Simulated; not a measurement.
# Single-point calculation, with input and output: LiH

LiH (F-43m, 2 atoms in the cell), computed with DFT HSE06, scalar-relativistic, plane waves, PAW, no spin polarisation (unnamed code).

The structure was made by a generator, so it may or may not be a known phase. Figures and captions count atoms from 1; the log counts them from 0 in places.

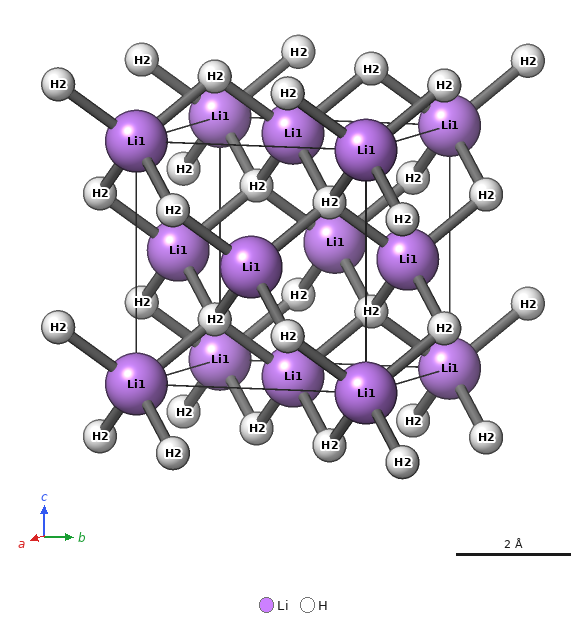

Fig. 1: The input geometry (ball-and-stick view of the cell 4 times as large as that of the calculation, set on its symmetry axes, seen slightly off an axis; neighbours outside the cell are drawn fainter; atoms are numbered from 1 in the order of the input). Near neighbours in the crystal (not all of them lie inside the picture): Li has 4 H at 1.86 Å; H has 4 Li at 1.86 Å.

## Results in brief

```json
{"quantity": "outcome", "value": "converged"}
{"quantity": "space group (tolerance 0.01 Å)", "value": "F-43m (216)"}
{"quantity": "electrons treated", "value": "4"}
{"quantity": "free energy", "value": "−221.4360 eV"}
{"quantity": "Fermi energy", "value": "0.732 eV"}
{"quantity": "gap on the k-point mesh", "value": "5.25 eV"}
{"quantity": "gap on the band path", "value": "5.25 eV"}
{"quantity": "pressure", "value": "−0.31 GPa"}
{"quantity": "largest force (length of the vector)", "value": "under 0.001 eV/Å"}
{"quantity": "hardware", "value": "1 thread of Arm Neoverse V2, 24 GiB of memory available, shared host"}
{"quantity": "wall time", "value": "68 s"}
{"quantity": "peak memory", "value": "0.71 GiB"}
```

## Remarks

The program warns: the exchange loop's threshold is looser than advised for the stress; the SCF threshold is looser than advised for the printed stress.

## Input
```yaml
crystal:
  lattice:
    - [0.0, 2.1441752503, 2.1441752503]
    - [2.1441752503, 0.0, 2.1441752503]
    - [2.1441752503, 2.1441752503, 0.0]
  atoms:
    - { symbol: Li, position: [0.0, 0.0, 0.0] }
    - { symbol: H, position: [0.25, 0.25, 0.25] }
basis:
  ecutwfc: 420
kpoints:
  mp_grid: { grid: [8, 8, 8] }
  band_path:
    path:
      - [[0.0, 0.0, 0.0], [-0.5, -0.5, 0.0], [-0.375, -0.375, 0.25]]
      - [[-0.375, 0.0, 0.375], [0.0, 0.0, 0.0], [0.0, 0.0, 0.5], [-0.5, -0.25, 0.25], [-0.5, -0.5, 0.0]]
    npoints: 4
hamiltonian:
  xc: hse06
scf:
  occupations: { method: gaussian, width: 0.02 }
output:
  forces: true
  stress: true
  eigenvalues: true
  populations: true
  dos: { projected: true, de: 0.02 }
  bader: false
  write_density: true
  write_potential: true
  elf: true
  volumetric_format: npy
```

Run as:
```bash
dft run input.yaml --threads 1 --pin off --max-ram 2048MiB --backend cpu --events-out ev --progress --plain --runs-dir out
```

## The program's output
```
Warning: output.stress: scf.convergence.dr2_threshold = 1e-7 eV (the SCF's general default) is looser than the 2e-10 eV advised for a printed stress (1e-10 eV for each atom of the cell: 2). What an SCF threshold leaves in a stress goes as its square root, and in the free energy as the threshold itself, and one threshold admits the most on a small cell: of the crystals measured, under no hybrid functional and no lock of the moments, on runs that ended without the residual-converged pass, on stresses that held no estimate of that error, the worst erred by over 100 MPa in a component at 1e-7 eV an atom and by under 5 at 1e-10. Set scf.convergence.dr2_threshold to 2e-10 eV or tighter. The threshold is an SCF's pass mark: one that does not reach it within its budget of iterations ends unconverged, or closes short of it on a stop that the run arms, and scf.convergence.dr2_threshold's page says what that costs each kind of run
Warning: output.stress: scf.exx.energy_threshold = 1e-6 eV is looser than the 2e-8 eV advised for a stress under a hybrid functional (1e-8 eV for each atom of the cell: 2). Every SCF of the exchange loop can meet its threshold on dr2 while the loop round them stops early: no threshold on dr2 bounds what that leaves in the stress. Set scf.exx.energy_threshold to 2e-8 eV or tighter. The threshold is the loop's pass mark: a loop that does not reach it within its budget of cycles ends unconverged, and scf.exx.energy_threshold's page has the law
Engine: dft, aarch64-unknown-linux-gnu
Pseudopotentials: kind: paw
Pseudopotential: Li, paw, valence charge 3, recommended cutoff 420 eV (normal), Li.paw
Pseudopotential: H, paw, valence charge 1, recommended cutoff 420 eV (normal), H.paw
Functional definition: HSE06
  parameter a = 0.25
  parameter omega = 0.11/bohr
  exchange = pbe_x - a*pbe_x_sr(omega) + a*exact_x_sr(omega)
  correlation = pbe_c
Crystal: 2 atoms, lattice volume = 19.716 Å³
Basis set: ecut = 420 eV, 387 PW (Γ), exchange–correlation on 48×48×48 points (8 copies of the dense FFT grid, shifted against one another)
Bands: 6, of which v1, the nominal top of the filled ones, is band 2 counted from 1 (1 counted from 0)
Symmetry: 24 space group operations
Space group: F-43m (ITA 216), of the structure as read, at distance tolerance 2.7e-5 Å
k-points: 29 of 512 (time reversal used)
Non-local potential: Li, projectors of the file, l = 0: 3, l = 1: 2, l = 2: 1
Non-local potential: H, projectors of the file, l = 0: 2, l = 1: 1
PAW form: soft (Blöchl's): semilocal exchange-correlation on the pseudo side does not see the compensation charge
PAW one-centre angular grid: Li, 110 points (default); XC on 96 Gauss nodes
PAW one-centre angular grid: H, 110 points (default); XC on 64 Gauss nodes
Initial density: superposition of atomic densities (neutral atoms: chi_scale 0, normalization atom), corrected by the library's trained network
Initial wavefunctions: pseudopotential atomic-orbital guess
Functional: x = pbe(κ = 0.804, μ = 0.2195149727645171), c = pbe(β = 0.06672455060314922), warm-up for x = pbe(κ = 0.804, μ = 0.2195149727645171) + 0.25 (exact − pbe) at short range (hse, ω = 0.20786987370883472 Å⁻¹), c = pbe(β = 0.06672455060314922); HSE06 as pw.x's `hse` composes it (authors' and Libxc's form: `xc: wpbeh`)
SCF iter   1: F=—  HF=-221.296768 eV  |F-HF|=—  |Δ(HF+E_count)|=         —  Δρ=2.28e-3  dr2=7.23e-4  ethr=1.77e-3  ⟨swp⟩=2.0  Hψ=1166  notcnv=0
preconditioner: auto → none  [insulator: Δε(μ)=4.164 eV  Ē_g=12.854 eV  σ=0.020 eV  W_gap=1.00  n_scr=0 (ndim 8)  ℏωp=11.8 eV  f_vac=0.000  D(μ)=0.00/eV (n_scr^D=0)]
SCF iter   2: F=-221.296552 eV  HF=-221.296574 eV  |F-HF|=2.25e-5  |Δ(HF+E_count)|=   1.94e-4  Δρ=7.61e-4  dr2=7.27e-5  ethr=1.81e-5  ⟨swp⟩=2.4  Hψ=331  notcnv=0  defer=5
SCF 1 stopped early in 2 iterations: F = -221.296552 eV  dr2 = 7.27e-5
  greatest PAW one-centre occupation: 1.000 electrons in one spin orbital (limit 2), on the Li atom at site 0 (counted from 0), in its partial waves of l = 0
Initial density: handed on by an earlier stage of this run
Initial wavefunctions: those handed on with the density
Functional: x = pbe(κ = 0.804, μ = 0.2195149727645171) + 0.25 (exact − pbe) at short range (hse, ω = 0.20786987370883472 Å⁻¹), c = pbe(β = 0.06672455060314922); HSE06 as pw.x's `hse` composes it (authors' and Libxc's form: `xc: wpbeh`)
Exchange kernel: α = 0.2500, screened, ω = 0.2079 Å⁻¹, Wigner–Seitz truncation, v(0) = 1046.6775 eV·Å³, q-mesh 8×8×8, nearest image of the exchange supercell L = 24.26 Å, pair-density grid 12×12×12, without the augmentation charges, whose exchange is taken in its separable form by FFT convolution over the k-point mesh (sized by the pseudopotential files, 18×18×18 at the most), smooth part of the exact exchange by density-matrix convolution
Frozen-core exchange: fock
SCF iter   1: F=—  HF=-221.435260 eV  |F-HF|=—  |Δ(HF+E_count)|=         —  Δρ=2.07e-3  dr2=3.38e-4  ethr=1.82e-5  ⟨swp⟩=4.9  Hψ=717  notcnv=0
preconditioner: auto → none  [insulator: Δε(μ)=5.202 eV  Ē_g=14.375 eV  σ=0.020 eV  W_gap=1.00  n_scr=0 (ndim 8)  ℏωp=11.8 eV  f_vac=0.000  D(μ)=0.00/eV (n_scr^D=0)]
SCF iter   2: F=—  HF=-221.435235 eV  |F-HF|=—  |Δ(HF+E_count)|=   2.54e-5  Δρ=1.02e-3  dr2=1.11e-4  ethr=7.67e-6  ⟨swp⟩=2.0  Hψ=236  notcnv=0
iter 3 solved again at ethr=1.48e-8 eV; its pass at ethr=2.00e-6 eV (dr2=5.91e-7 eV) is discarded
SCF iter   3: F=—  HF=-221.435261 eV  |F-HF|=—  |Δ(HF+E_count)|=   2.63e-5  Δρ=8.05e-5  dr2=8.39e-5  ethr=1.48e-8  ⟨swp⟩=2.1  Hψ=617  notcnv=0
SCF iter   4: F=—  HF=-221.435956 eV  |F-HF|=—  |Δ(HF+E_count)|=   6.95e-4  Δρ=2.69e-4  dr2=1.67e-5  ethr=1.48e-8  ⟨swp⟩=4.0  Hψ=410  notcnv=0
SCF iter   5: F=—  HF=-221.435952 eV  |F-HF|=—  |Δ(HF+E_count)|=   4.45e-6  Δρ=4.41e-5  dr2=1.66e-6  ethr=1.48e-8  ⟨swp⟩=3.0  Hψ=296  notcnv=0
SCF iter   6: F=-221.435958 eV  HF=-221.435959 eV  |F-HF|=2.84e-7  |Δ(HF+E_count)|=   7.22e-6  Δρ=4.30e-5  dr2=4.45e-7  ethr=9.97e-9  ⟨swp⟩=3.0  Hψ=286  notcnv=0
SCF 2 stopped early in 6 iterations: F = -221.435958 eV  dr2 = 4.45e-7
  greatest PAW one-centre occupation: 0.999 electrons in one spin orbital (limit 2), on the Li atom at site 0 (counted from 0), in its partial waves of l = 0
hybrid outer 1: dexx = +7.026e-4 eV, tail = 1.77e-6 eV
Exchange kernel: α = 0.2500, screened, ω = 0.2079 Å⁻¹, Wigner–Seitz truncation, v(0) = 1046.6775 eV·Å³, q-mesh 8×8×8, nearest image of the exchange supercell L = 24.26 Å, pair-density grid 12×12×12, without the augmentation charges, whose exchange is taken in its separable form by FFT convolution over the k-point mesh (sized by the pseudopotential files, 18×18×18 at the most), smooth part of the exact exchange by density-matrix convolution
Frozen-core exchange: fock
SCF iter   1: F=—  HF=-221.435964 eV  |F-HF|=—  |Δ(HF+E_count)|=         —  Δρ=2.49e-5  dr2=1.14e-7  ethr=2.22e-7  ⟨swp⟩=3.5  Hψ=464  notcnv=0
preconditioner: auto → none  [insulator: Δε(μ)=5.248 eV  Ē_g=14.397 eV  σ=0.020 eV  W_gap=1.00  n_scr=0 (ndim 8)  ℏωp=11.8 eV  f_vac=0.000  D(μ)=0.00/eV (n_scr^D=0)]
SCF iter   2: F=-221.435964 eV  HF=-221.435964 eV  |F-HF|=1.53e-9  |Δ(HF+E_count)|=   2.99e-8  Δρ=3.00e-6  dr2=1.22e-9  ethr=2.79e-9  ⟨swp⟩=2.8  Hψ=259  notcnv=0
SCF 3 converged in 2 iterations: F = -221.435964 eV  dr2 = 1.22e-9
  Residual-converged pass: ⟨swp⟩=3.0  Hψ=276  notcnv=0  max |occ|·‖R‖ = 2.1e-6 eV (tolerance 2.4e-6 eV)  dr2=1.21e-9  dr2_onsite=5.03e-11  max |Δocc| = 0.0e0
```

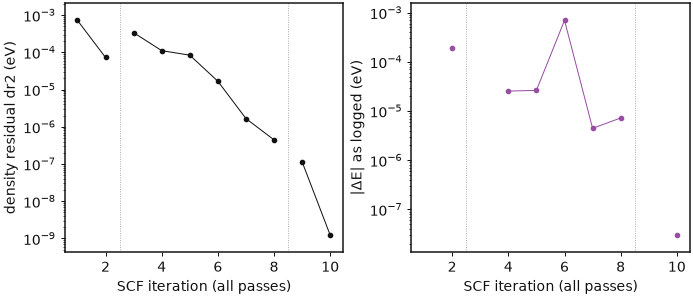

Fig. 2: Convergence of the self-consistent field: density residual dr2 and size of the energy change against the SCF iteration. The run starts with a semilocal functional; after that each stretch between dotted lines is one SCF of the hybrid functional between two exact rebuilds of the exchange operator by the outer loop. Early passes are stopped at a loose threshold. The passes take 2, 6 and 2 iterations.

```
hybrid outer 2: dexx = +4.762e-9 eV, tail = 2.85e-9 eV, Δε = 1.38e-3 eV (about 9.17e-5 eV left of the loop's levels)
NSCF: frozen V_eff on 26 k-points
hybrid SCF converged: 2 outer / 8 inner (+2 warm-up), last move |dexx| = 4.76e-9 eV, tail = 2.85e-9 eV
Stability not checked: this state was not tested for a lower state beside it, because the functional holds exact exchange (a hybrid, or Hartree-Fock), whose exchange loop this test does not read (fock_operator; see scf.lower_state_search)
Free energy (F): -221.435964 eV
Frozen-core exchange: fock
Harris-Foulkes:  -221.435964 eV  (|F-HF|=1.53e-9)
Internal energy: -221.435964 eV  (E = F + TS)
E sigma→0 (E₀):  -221.435964 eV
Fermi energy:    0.731538 eV
--- Per-component energies (eV) ---
  E_band       = -102.724929
  E_kinetic    = 35.873805
  E_local      = -139.156584  (includes V_loc(G=0)·N_el)
  E_nonlocal   = -31.738048
  E_hartree    = 40.365134
  E_xc         = -16.453292
  E_vxc        = -20.977650  (∫ρ·V_xc dr)
  E_exx        = -13.186157  (= α·E_x^exact, valence–valence)
  E_paw        = -12.084862  (= ΣΔE_a)
  E_vpaw       = -1.083318  (= ΣTr[D̂ρ^β])
  E_aug_tail   = -0.001177  (compensation charges beyond the density's cutoff)
  E_ewald      = -85.054783
  E_smearing   = -0.000000  (= −TS)
  E_closure    = 0.000001  (closes the sum)
  Σ components = -221.435964   (vs F -221.435964, Δ=0.00e0)
--- Forces (eV/Å), atoms counted from 1 ---
  atom   1  Li    -0.00000000     0.00000000    -0.00000000
  atom   2  H      0.00000000    -0.00000000     0.00000000
  max |Σ_I F_I| component: 1.65e-16 eV/Å
--- Stress (GPa, compression-positive) ---
       -0.307902      -0.000000       0.000000
       -0.000000      -0.307902      -0.000000
        0.000000      -0.000000      -0.307902
  P = ⅓ Tr σ = -0.3079 GPa (-3.079 kbar)
--- Band table (eV; the first three rows and the last of 29) ---
  k-point 0: bands = ["-48.1280", "-6.0432", "12.7819", "17.0306", "17.0306", "17.0306"]
  k-point 1: bands = ["-48.1242", "-5.7616", "11.1961", "15.5508", "16.2262", "16.2262"]
  k-point 2: bands = ["-48.1150", "-4.9457", "7.7441", "15.3205", "15.3205", "15.5230"]
  k-point 28: bands = ["-48.0938", "-1.8924", "5.6704", "6.1450", "10.4557", "17.8569"]
--- Löwdin populations: 2 sites ---
  site symbol       q [e]
     0     Li      2.3651
     1      H      1.5956
  spilling = 0.009831 (of n_electrons = 4.000000)
```

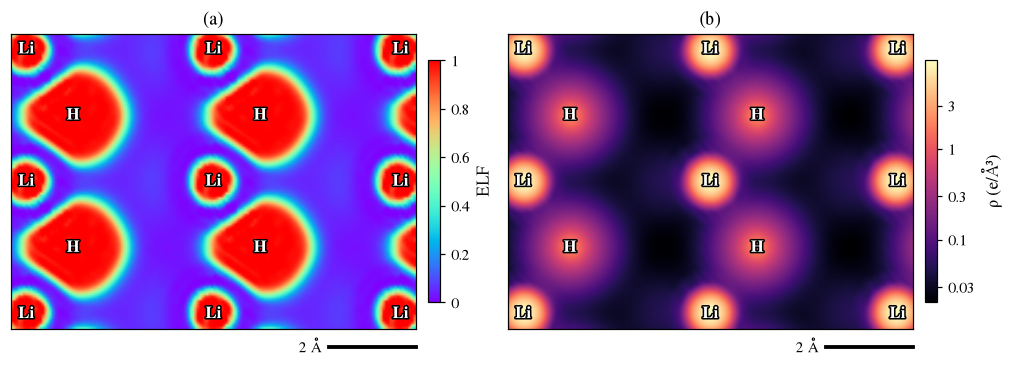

Fig. 3: (a) electron localisation function; (b) valence charge density (pseudo) on the (011) plane of the conventional cell. The plane passes through Li and H nuclei. Li–H (1.86 Å): ρ at the midpoint is about 0.16 e/Å³; the ELF climbs to about 1 towards the hydrogen. Away from the nuclei the density in this plane falls to 0.02 e/Å³ at its lowest. The strong features right at Li lie inside the PAW spheres (semicore, d or f shells) and say nothing about bonding. The fields are those of the smooth PAW valence density.
